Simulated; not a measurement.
Structure (in its standard cell), the end point of a relaxation with DFT, PBEsol, plane waves (420 eV) with PAW, scalar-relativistic; the starting structure was generated, so it need not be a known form of this composition:

```
CELL_PARAMETERS angstrom
3.90233 0.00000 0.00000
-1.95116 3.37951 0.00000
0.00000 0.00000 2.40409
ATOMIC_POSITIONS crystal
Co 0.00000 0.00000 0.00000
Co 0.33333 0.66667 0.50000
Co 0.66667 0.33333 0.50000
```

> What does the kinematic electron diffraction pattern along [211] look like at 100 kV (B = 0.3 Å²)?

The spots form a centred rectangular net (close to hexagonal) with both shortest vectors at d = 1.96 Å, 60.3° apart. They are -1 1 1 and 0 -1 1. The pattern has symmetry 2mm. Reflections such as 1 0 -2, 0 2 -2, 2 -2 -2 are allowed by the space group alone, but for these atoms absent or too weak to see.

Strongest reflections with d > 0.80 Å, one of each family (|F|² from tabulated Gaussian fits of the electron scattering factors, times a small damping for the curvature of the Ewald sphere):

```json
{"hkl": "1 -2 0", "d (Å)": "1.951", "I (strongest = 100)": "100"}
{"hkl": "1 -1 -1", "d (Å)": "1.959", "I (strongest = 100)": "45"}
{"hkl": "2 -4 0", "d (Å)": "0.976", "I (strongest = 100)": "20"}
{"hkl": "2 -3 -1", "d (Å)": "1.128", "I (strongest = 100)": "13"}
```

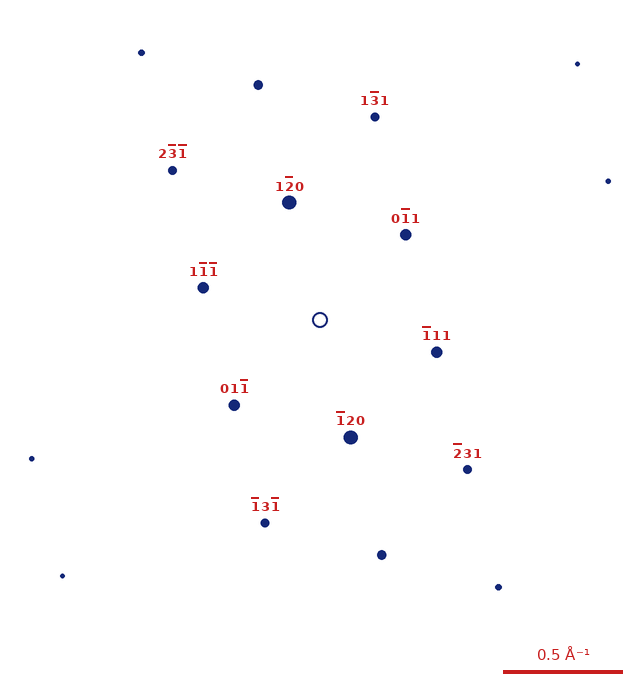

Calculated pattern, seen from the source side with [211] pointing towards the source.

The PBEsol relaxation behind this (3 atoms in its input) needed 49 s on 2 threads of Arm Neoverse V1, with a peak memory of 0.42 GiB. The command was `dft run input.yaml --threads 2 --pin off --max-ram 5120MiB --backend cpu --events-out ev --progress --plain --runs-dir out`. The host was shared, so the time is rough. The program was a development build.
